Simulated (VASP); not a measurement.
# Electronic-structure run of GaSb (part 1 of 2)

System: GaSb (F-43m, 2 atoms in the cell).
Method: Kohn-Sham DFT of a periodic cell, PBEsol, spin-orbit coupling, VASP PAW PBE potentials, recommended, no spin polarisation (VASP 6.6.1).

The structure was built on a prototype by a generator; it need not be a known phase.

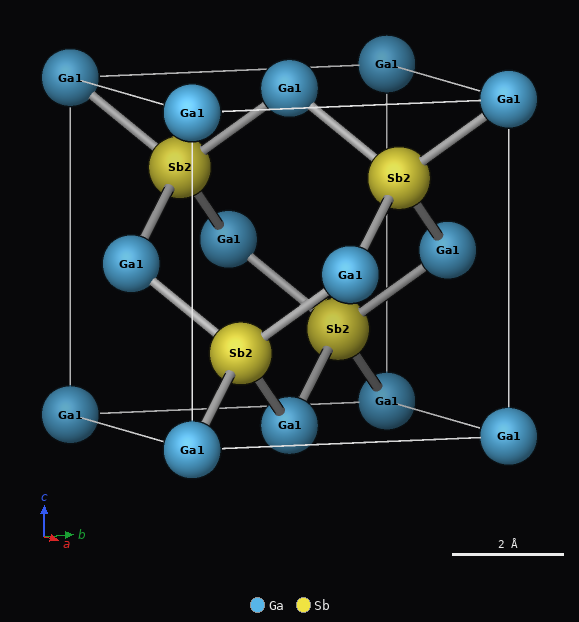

Fig. 1: The structure as given in the input (ball-and-stick view of the cell 4 times as large as that of the calculation, set on its symmetry axes, seen slightly off an axis; atoms are numbered from 1 in the order of the input). An atom can appear more than once, as a periodic image.

Summary

- outcome: converged
- space group (tolerance 0.01 Å): F-43m (216)
- electrons treated: 18
- free energy: −8.1909 eV
- gap on the k-point mesh: none (metallic)
- gap on the band path: 0.00 eV
- pressure: 0.17 GPa
- largest force (length of the vector): under 0.001 eV/Å
- hardware: 1 thread of Intel Xeon (Granite Rapids), 192 GiB of memory available, shared host
- wall time: 3.3 min
- peak memory: 0.33 GiB

INCAR
```
SYSTEM = GaSb
PREC = Accurate ; ENCUT = 520
EDIFF = 1E-6 ; ISMEAR = 0
SIGMA = 0.03 ; LREAL = .False.
LASPH = .True. ; NELM = 80
ALGO = Fast ; ISIF = 2
LWAVE = .False. ; LCHARG = .False.
MAGMOM = 0 0 0 0 0 0 ; LORBIT = 11
LSORBIT = .True. ; GGA_COMPAT = .False.
GGA = PS ; NBANDS = 32
```

KPOINTS
```
Automatic mesh
0
Gamma
  6 6 6
  0 0 0
```

KPOINTS_OPT
```
explicit points
109
Reciprocal
 0.0000000000  0.0000000000  0.0000000000 1
 0.0555555556  0.0000000000  0.0555555556 1
 0.1111111111  0.0000000000  0.1111111111 1
 0.1666666667  0.0000000000  0.1666666667 1
 0.2222222222  0.0000000000  0.2222222222 1
 0.2777777778  0.0000000000  0.2777777778 1
 0.3333333333  0.0000000000  0.3333333333 1
 0.3888888889  0.0000000000  0.3888888889 1
 0.4444444444  0.0000000000  0.4444444444 1
 0.5000000000  0.0000000000  0.5000000000 1
 0.5000000000  0.0000000000  0.5000000000 1
 0.5000000000  0.0277777778  0.5277777778 1
 0.5000000000  0.0555555556  0.5555555556 1
 0.5000000000  0.0833333333  0.5833333333 1
 0.5000000000  0.1111111111  0.6111111111 1
 0.5000000000  0.1388888889  0.6388888889 1
 0.5000000000  0.1666666667  0.6666666667 1
 0.5000000000  0.1944444444  0.6944444444 1
 0.5000000000  0.2222222222  0.7222222222 1
 0.5000000000  0.2500000000  0.7500000000 1
 0.5000000000  0.2500000000  0.7500000000 1
 0.4861111111  0.2638888889  0.7500000000 1
 0.4722222222  0.2777777778  0.7500000000 1
 0.4583333333  0.2916666667  0.7500000000 1
 0.4444444444  0.3055555556  0.7500000000 1
 0.4305555556  0.3194444444  0.7500000000 1
 0.4166666667  0.3333333333  0.7500000000 1
 0.4027777778  0.3472222222  0.7500000000 1
 0.3888888889  0.3611111111  0.7500000000 1
 0.3750000000  0.3750000000  0.7500000000 1
 0.3750000000  0.3750000000  0.7500000000 1
 0.3333333333  0.3333333333  0.6666666667 1
 0.2916666667  0.2916666667  0.5833333333 1
 0.2500000000  0.2500000000  0.5000000000 1
 0.2083333333  0.2083333333  0.4166666667 1
 0.1666666667  0.1666666667  0.3333333333 1
 0.1250000000  0.1250000000  0.2500000000 1
 0.0833333333  0.0833333333  0.1666666667 1
 0.0416666667  0.0416666667  0.0833333333 1
 0.0000000000  0.0000000000  0.0000000000 1
 0.0000000000  0.0000000000  0.0000000000 1
 0.0555555556  0.0555555556  0.0555555556 1
 0.1111111111  0.1111111111  0.1111111111 1
 0.1666666667  0.1666666667  0.1666666667 1
 0.2222222222  0.2222222222  0.2222222222 1
 0.2777777778  0.2777777778  0.2777777778 1
 0.3333333333  0.3333333333  0.3333333333 1
 0.3888888889  0.3888888889  0.3888888889 1
 0.4444444444  0.4444444444  0.4444444444 1
 0.5000000000  0.5000000000  0.5000000000 1
 0.5000000000  0.5000000000  0.5000000000 1
 0.5138888889  0.4722222222  0.5138888889 1
 0.5277777778  0.4444444444  0.5277777778 1
 0.5416666667  0.4166666667  0.5416666667 1
 0.5555555556  0.3888888889  0.5555555556 1
 0.5694444444  0.3611111111  0.5694444444 1
 0.5833333333  0.3333333333  0.5833333333 1
 0.5972222222  0.3055555556  0.5972222222 1
 0.6111111111  0.2777777778  0.6111111111 1
 0.6250000000  0.2500000000  0.6250000000 1
 0.6250000000  0.2500000000  0.6250000000 1
 0.6111111111  0.2500000000  0.6388888889 1
 0.5972222222  0.2500000000  0.6527777778 1
 0.5833333333  0.2500000000  0.6666666667 1
 0.5694444444  0.2500000000  0.6805555556 1
 0.5555555556  0.2500000000  0.6944444444 1
 0.5416666667  0.2500000000  0.7083333333 1
 0.5277777778  0.2500000000  0.7222222222 1
 0.5138888889  0.2500000000  0.7361111111 1
 0.5000000000  0.2500000000  0.7500000000 1
 0.5000000000  0.2500000000  0.7500000000 1
 0.5000000000  0.2777777778  0.7222222222 1
 0.5000000000  0.3055555556  0.6944444444 1
 0.5000000000  0.3333333333  0.6666666667 1
 0.5000000000  0.3611111111  0.6388888889 1
 0.5000000000  0.3888888889  0.6111111111 1
 0.5000000000  0.4166666667  0.5833333333 1
 0.5000000000  0.4444444444  0.5555555556 1
 0.5000000000  0.4722222222  0.5277777778 1
 0.5000000000  0.5000000000  0.5000000000 1
 0.5000000000  0.5000000000  0.5000000000 1
 0.4861111111  0.4861111111  0.5277777778 1
 0.4722222222  0.4722222222  0.5555555556 1
 0.4583333333  0.4583333333  0.5833333333 1
 0.4444444444  0.4444444444  0.6111111111 1
 0.4305555556  0.4305555556  0.6388888889 1
 0.4166666667  0.4166666667  0.6666666667 1
 0.4027777778  0.4027777778  0.6944444444 1
 0.3888888889  0.3888888889  0.7222222222 1
 0.3750000000  0.3750000000  0.7500000000 1
 0.6250000000  0.2500000000  0.6250000000 1
 0.6111111111  0.2222222222  0.6111111111 1
 0.5972222222  0.1944444444  0.5972222222 1
 0.5833333333  0.1666666667  0.5833333333 1
 0.5694444444  0.1388888889  0.5694444444 1
 0.5555555556  0.1111111111  0.5555555556 1
 0.5416666667  0.0833333333  0.5416666667 1
 0.5277777778  0.0555555556  0.5277777778 1
 0.5138888889  0.0277777778  0.5138888889 1
 0.5000000000  0.0000000000  0.5000000000 1
 0.0000000000  0.0000000000  0.0000000000 1
 0.3750000000  0.3750000000  0.7500000000 1
 0.5000000000  0.5000000000  0.5000000000 1
 0.6250000000  0.2500000000  0.6250000000 1
 0.5000000000  0.2500000000  0.7500000000 1
 0.5000000000  0.0000000000  0.5000000000 1
 0.4000000000  0.0000000000  0.4000000000 1
 0.4250000000  0.0000000000  0.4250000000 1
 0.4500000000  0.0000000000  0.4500000000 1
```

POSCAR
```
GaSb                                    
1.0
    0.0000000000      3.0573977441      3.0573977441
    3.0573977441      0.0000000000      3.0573977441
    3.0573977441      3.0573977441      0.0000000000
  Ga              Sb            
     1     1
Direct
     1.0000000000000000    1.0000000000000000    1.0000000000000000
     0.2500000000000000    0.2500000000000000    0.2500000000000000
```

Launch command:
```bash
cat potpaw_PBE.64/Ga_d/POTCAR potpaw_PBE.64/Sb/POTCAR > POTCAR
mpirun -np 1 vasp_ncl > vasp.out
```

OSZICAR
```
N       E                     dE             d eps       ncg     rms          rms(c)
DAV:   1     0.130545356866E+03    0.13055E+03   -0.78709E+03  1560   0.141E+03
DAV:   2     0.873695947337E+01   -0.12181E+03   -0.11547E+03  1488   0.416E+02
DAV:   3    -0.771530160838E+01   -0.16452E+02   -0.16290E+02  1680   0.107E+02
DAV:   4    -0.828201734510E+01   -0.56672E+00   -0.56602E+00  1656   0.221E+01
DAV:   5    -0.829493502044E+01   -0.12918E-01   -0.12916E-01  1768   0.322E+00    0.357E+00
RMM:   6    -0.821715765168E+01    0.77777E-01   -0.79689E-02  2058   0.307E+00    0.213E+00
RMM:   7    -0.819117466544E+01    0.25983E-01   -0.37745E-02  1979   0.148E+00    0.128E+00
RMM:   8    -0.819045195021E+01    0.72272E-03   -0.11958E-02  2246   0.712E-01    0.214E-01
RMM:   9    -0.819068251447E+01   -0.23056E-03   -0.15484E-03  2028   0.360E-01    0.556E-02
RMM:  10    -0.819085652573E+01   -0.17401E-03   -0.26304E-04  2045   0.143E-01    0.218E-02
RMM:  11    -0.819089544357E+01   -0.38918E-04   -0.74100E-05  2079   0.694E-02    0.100E-02
RMM:  12    -0.819089597432E+01   -0.53075E-06   -0.13513E-05  2135   0.301E-02    0.500E-03
RMM:  13    -0.819089612902E+01   -0.15470E-06   -0.23222E-06  1768   0.144E-02
   1 F= -.81908961E+01 E0= -.81908178E+01  d E =-.156719E-03  mag=     0.0000    -0.0000     0.0000
       N       E                     dE             ncg
DAV:   1     0.797787991940E+03   -0.90994E+04     1576
DAV:   2    -0.190041441155E+04   -0.26982E+04     1496
DAV:   3    -0.227129567938E+04   -0.37088E+03     1704
DAV:   4    -0.228410120278E+04   -0.12806E+02     1752
DAV:   5    -0.228437427177E+04   -0.27307E+00     1792
DAV:   6    -0.228438646212E+04   -0.12190E-01     2080
DAV:   7    -0.228438656287E+04   -0.10075E-03     1856
DAV:   8    -0.228438656484E+04   -0.19738E-05     1640
DAV:   9    -0.228438656498E+04   -0.13854E-06     1160
       N       E                     dE             ncg
DAV:   1     0.750922741496E+03   -0.65901E+04     1544
DAV:   2    -0.185496366212E+04   -0.26059E+04     1528
DAV:   3    -0.220773865185E+04   -0.35277E+03     1664
DAV:   4    -0.222030361036E+04   -0.12565E+02     1720
DAV:   5    -0.222059549202E+04   -0.29188E+00     1704
DAV:   6    -0.222061197478E+04   -0.16483E-01     2080
DAV:   7    -0.222061206574E+04   -0.90967E-04     1752
DAV:   8    -0.222061206780E+04   -0.20571E-05     1616
DAV:   9    -0.222061206795E+04   -0.15053E-06     1064
       N       E                     dE             ncg
DAV:   1     0.710700588396E+03   -0.99369E+04     1536
DAV:   2    -0.192498659008E+04   -0.26357E+04     1568
DAV:   3    -0.228158924696E+04   -0.35660E+03     1632
DAV:   4    -0.229388201492E+04   -0.12293E+02     1712
DAV:   5    -0.229415668340E+04   -0.27467E+00     1680
DAV:   6    -0.229416950584E+04   -0.12822E-01     2088
DAV:   7    -0.229416957911E+04   -0.73268E-04     1680
DAV:   8    -0.229416958048E+04   -0.13763E-05     1416
DAV:   9    -0.229416958068E+04   -0.19901E-06      976
       N       E                     dE             ncg
DAV:   1     0.768104064412E+03   -0.10849E+05     1568
DAV:   2    -0.194186354717E+04   -0.27100E+04     1512
DAV:   3    -0.231333524649E+04   -0.37147E+03     1664
DAV:   4    -0.232638633378E+04   -0.13051E+02     1664
DAV:   5    -0.232666813922E+04   -0.28181E+00     1672
DAV:   6    -0.232668305508E+04   -0.14916E-01     2104
DAV:   7    -0.232668313129E+04   -0.76212E-04     1704
DAV:   8    -0.232668313283E+04   -0.15402E-05     1512
DAV:   9    -0.232668313305E+04   -0.21841E-06     1064
       N       E                     dE             ncg
DAV:   1     0.113992097151E+04   -0.10957E+05     1488
DAV:   2    -0.132133286320E+04   -0.24613E+04     1416
DAV:   3    -0.164397365704E+04   -0.32264E+03     1704
DAV:   4    -0.165411036219E+04   -0.10137E+02     1712
DAV:   5    -0.165434067054E+04   -0.23031E+00     1808
DAV:   6    -0.165435090803E+04   -0.10237E-01     2000
DAV:   7    -0.165435096899E+04   -0.60968E-04     1824
DAV:   8    -0.165435097019E+04   -0.11937E-05     1440
DAV:   9    -0.165435097037E+04   -0.18406E-06     1192
```

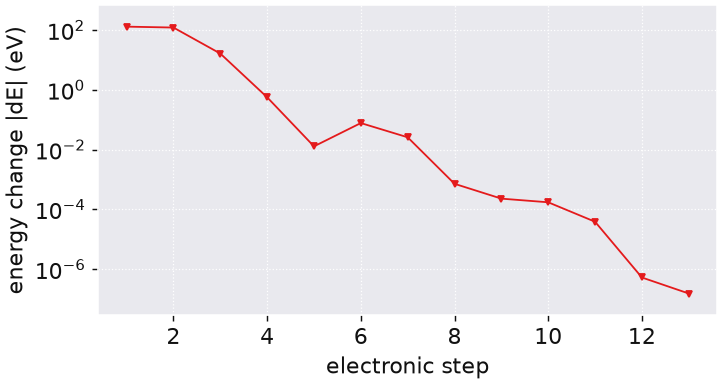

Fig. 2: Convergence of the self-consistent field: energy change |dE| against the electronic step. It takes 13 electronic steps. The density is held fixed in the first few steps, and dE rises again when its update begins.

Parts of OUTCAR
```
SYSTEM = GaSb
   PREC = Accurate
   ENCUT = 520
   EDIFF = 1E-6
   ISMEAR = 0
   LREAL = .False.
   LASPH = .True.
   NELM = 80
   ISIF = 2
   LORBIT = 11
   LSORBIT = .True.
   GGA = PS

 ion  position               nearest neighbor table
   1  0.000  0.000  0.000-   2 2.65   2 2.65   2 2.65   2 2.65
   2  0.250  0.250  0.250-   1 2.65   1 2.65   1 2.65   1 2.65

  LATTYP: Found a face centered cubic cell.
 ALAT       =     6.1147954882

  Lattice vectors:

 A1 = (   0.0000000000,   3.0573977441,   3.0573977441)
 A2 = (   3.0573977441,   0.0000000000,   3.0573977441)
 A3 = (   3.0573977441,   3.0573977441,   0.0000000000)

Analysis of symmetry for initial positions (statically):
=====================================================================
 Subroutine PRICEL returns:
 Original cell was already a primitive cell.

 Routine SETGRP: Setting up the symmetry group for a
 face centered cubic supercell.

 Subroutine GETGRP returns: Found 24 space group operations
 (whereof 24 operations were pure point group operations)
 out of a pool of 48 trial point group operations.

The static configuration has the point symmetry T_d .

Analysis of symmetry for dynamics (positions and initial velocities):
=====================================================================
 Subroutine PRICEL returns:
 Original cell was already a primitive cell.

 Routine SETGRP: Setting up the symmetry group for a
 face centered cubic supercell.

 Subroutine GETGRP returns: Found 24 space group operations
 (whereof 24 operations were pure point group operations)
 out of a pool of 48 trial point group operations.

The dynamic configuration has the point symmetry T_d .

Analysis of structural, dynamic, and magnetic symmetry:
=====================================================================
 Subroutine PRICEL returns:
 Original cell was already a primitive cell.

 Routine SETGRP: Setting up the symmetry group for a
 face centered cubic supercell.

 Subroutine GETGRP returns: Found 24 space group operations
 (whereof 24 operations were pure point group operations)
 out of a pool of 48 trial point group operations.

The overall configuration has the point symmetry T_d .

 Subroutine INISYM returns: Found 24 space group operations
 (whereof 24 operations are pure point group operations),
 and found     1 'primitive' translations

----------------------------------------------------------------------------------------

                                     Primitive cell

  volume of cell :      57.1592

  direct lattice vectors                    reciprocal lattice vectors
     0.000000000  3.057397744  3.057397744    -0.163537767  0.163537767  0.163537767
     3.057397744  0.000000000  3.057397744     0.163537767 -0.163537767  0.163537767
     3.057397744  3.057397744  0.000000000     0.163537767  0.163537767 -0.163537767

  length of vectors
     4.323813355  4.323813355  4.323813355     0.283255721  0.283255721  0.283255721

  position of ions in fractional coordinates (direct lattice)
     0.000000000  0.000000000  0.000000000
     0.250000000  0.250000000  0.250000000

  ion indices of the primitive-cell ions
   primitive index   ion index
                 1           1
                 2           2

----------------------------------------------------------------------------------------

 KPOINTS: Automatic mesh

Automatic generation of k-mesh.
 Grid dimensions read from file:
 generate k-points for:    6    6    6

 Generating k-lattice:

  Cartesian coordinates                     Fractional coordinates (reciprocal lattice)
    -0.027256295  0.027256295  0.027256295     0.166666667  0.000000000  0.000000000
     0.027256295 -0.027256295  0.027256295     0.000000000  0.166666667  0.000000000
     0.027256295  0.027256295 -0.027256295     0.000000000  0.000000000  0.166666667

  Length of vectors
     0.047209287  0.047209287  0.047209287

  Shift w.r.t. Gamma in fractional coordinates (k-lattice)
     0.000000000  0.000000000  0.000000000

 Subroutine IBZKPT returns following result:
 ===========================================

 Found     22 irreducible k-points:

 Following reciprocal coordinates:
            Coordinates               Weight
  0.000000  0.000000  0.000000      1.000000
  0.166667  0.000000  0.000000      4.000000
 -0.166667  0.000000  0.000000      4.000000
  0.333333  0.000000  0.000000      4.000000
 -0.333333  0.000000  0.000000      4.000000
  0.500000  0.000000  0.000000      4.000000
  0.166667  0.166667  0.000000      6.000000
  0.333333  0.166667  0.000000     12.000000
 -0.333333 -0.166667  0.000000     12.000000
  0.500000  0.166667  0.000000     12.000000
  0.500000 -0.166667  0.000000     12.000000
 -0.333333  0.166667  0.000000     12.000000
  0.333333 -0.166667  0.000000     12.000000
 -0.166667  0.166667  0.000000     12.000000
  0.333333  0.333333  0.000000      6.000000
  0.500000  0.333333  0.000000     12.000000
  0.500000 -0.333333  0.000000     12.000000
 -0.333333  0.333333  0.000000     12.000000
  0.500000  0.500000  0.000000      3.000000
  0.500000  0.333333  0.166667     24.000000
 -0.333333  0.333333  0.166667     24.000000
 -0.333333  0.500000  0.166667     12.000000
```
